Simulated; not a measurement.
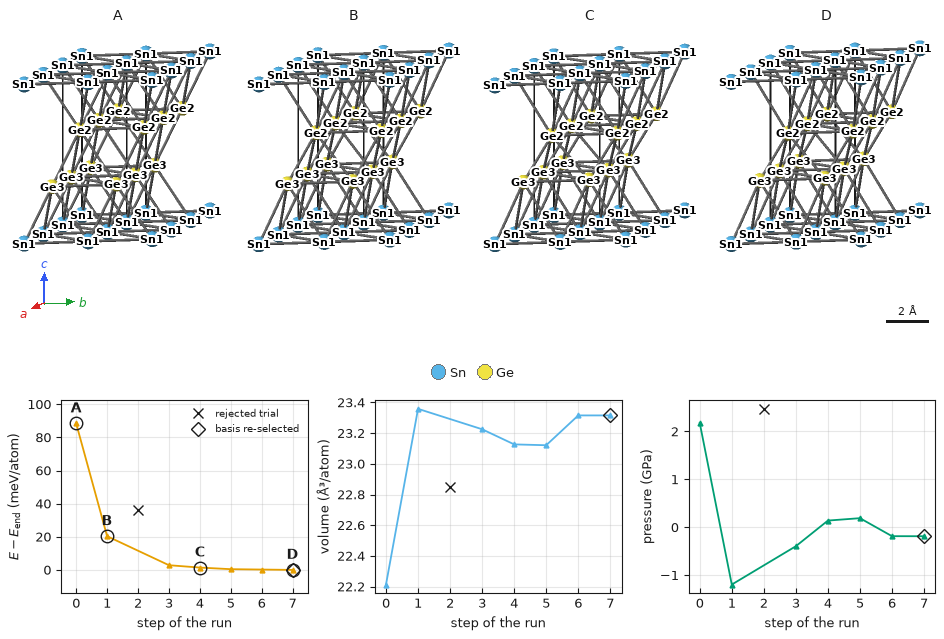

Frames of a relaxation of crystalline SnGe$_{2}$ (a generated structure, set up in P-3m1) (coarse preliminary run), marked on the history of the run. The picture is a ball-and-stick view of the cell of the calculation, repeated 3 × 2 × 1 with one cell outlined, seen slightly off an axis.

Computed with DFT PBE, scalar-relativistic, plane waves, PAW.

Input
```yaml
crystal:
  lattice:
    - [3.15532106, 0.0, 0.0]
    - [-1.57766053, 2.73258819, 0.0]
    - [0.0, 0.0, 7.72892657]
  atoms:
    - { symbol: Sn, position: [0.0, 0.0, 0.0] }
    - { symbol: Ge, position: [0.33333333, 0.66666667, 0.66666667] }
    - { symbol: Ge, position: [0.66666667, 0.33333333, 0.33333333] }
basis:
  ecutwfc: 420
kpoints:
  mp_grid: { grid: [6, 6, 2] }
hamiltonian:
  xc: pbe
scf:
  occupations: { method: gaussian, width: 0.1 }
  lower_state_search: "off"
output:
  forces: true
  stress: true
  eigenvalues: true
relax:
  adjacent_minimum: "off"
  f_tol: 0.04
  max_steps: 70
  cell: { stress_tol: 0.4 }
```

Launched with:
```bash
dft run input.yaml --threads 1 --pin off --max-ram 2560MiB --backend cpu --events-out ev --progress --plain --runs-dir out
```

Describe the path.

Answer. The energy falls by 88.4 meV per atom in 5 accepted moves (7 points after the start). Largest force component: 0.62 eV/Å at the start, 0.0071 eV/Å at the end. Pressure: 2.18 GPa at the start and −0.19 GPa at the end. The line search rejected the trial step at point 2 of the run, counted from 0. At 1 point the geometry stayed and the basis and grid were re-selected for the new cell (energy shift of 0.2 meV per atom at most each time). The largest moves relative to the cell, 0.27 Å, are those of Ge2 and Ge3. Ge3 goes along +c. Sn stays in place. Cell: a = b 3.155 → 3.202 Å (+1.5 %), c 7.729 → 7.876 Å (+1.9 %). Volume +5.0 %. Near-neighbour distances that change, for instance: Ge2–Ge3 3.155 → 2.793 Å, Sn1–Ge2 3.155 → 3.432 Å, Sn1–Sn1 3.155 → 3.202 Å, Ge2–Ge2 3.155 → 3.202 Å. The space group stays P-3m1 (No. 164). Cost: 10 s on 1 thread of Intel(R) Xeon(R) Platinum 8488C (Sapphire Rapids), with other jobs on the host, peak memory 0.41 GiB. Energy changes below include the shifts from bases selected anew. From step 0 to 1: Ge atoms move most (0.16 Å), volume +5.2 %, energy −68.1 meV per atom. From step 1 to 4: Ge atoms move most (0.10 Å), volume −1.0 %, energy −18.9 meV per atom. From step 4 to 7: volume +0.8 %, energy −1.4 meV per atom.

```json
{"step": "0", "E − E(0), meV/atom": "0.00", "largest force component, eV/Å": "0.6204", "pressure, GPa": "2.18", "volume, Å³/atom": "22.213", "note": ""}
{"step": "1", "E − E(0), meV/atom": "-68.06", "largest force component, eV/Å": "0.5073", "pressure, GPa": "-1.19", "volume, Å³/atom": "23.358", "note": ""}
{"step": "2", "E − E(0), meV/atom": "-51.98", "largest force component, eV/Å": "0.9011", "pressure, GPa": "2.47", "volume, Å³/atom": "22.851", "note": "rejected"}
{"step": "3", "E − E(0), meV/atom": "-85.58", "largest force component, eV/Å": "0.1244", "pressure, GPa": "-0.39", "volume, Å³/atom": "23.225", "note": ""}
{"step": "4", "E − E(0), meV/atom": "-87.01", "largest force component, eV/Å": "0.0444", "pressure, GPa": "0.14", "volume, Å³/atom": "23.127", "note": ""}
{"step": "5", "E − E(0), meV/atom": "-87.98", "largest force component, eV/Å": "0.0270", "pressure, GPa": "0.19", "volume, Å³/atom": "23.121", "note": ""}
{"step": "6", "E − E(0), meV/atom": "-88.21", "largest force component, eV/Å": "0.0071", "pressure, GPa": "-0.18", "volume, Å³/atom": "23.316", "note": ""}
{"step": "7", "E − E(0), meV/atom": "-88.42", "largest force component, eV/Å": "0.0071", "pressure, GPa": "-0.19", "volume, Å³/atom": "23.316", "note": "same geometry, new basis"}
```

Limits of the set-up: the k-point mesh may be coarse for a cell with partly filled bands.
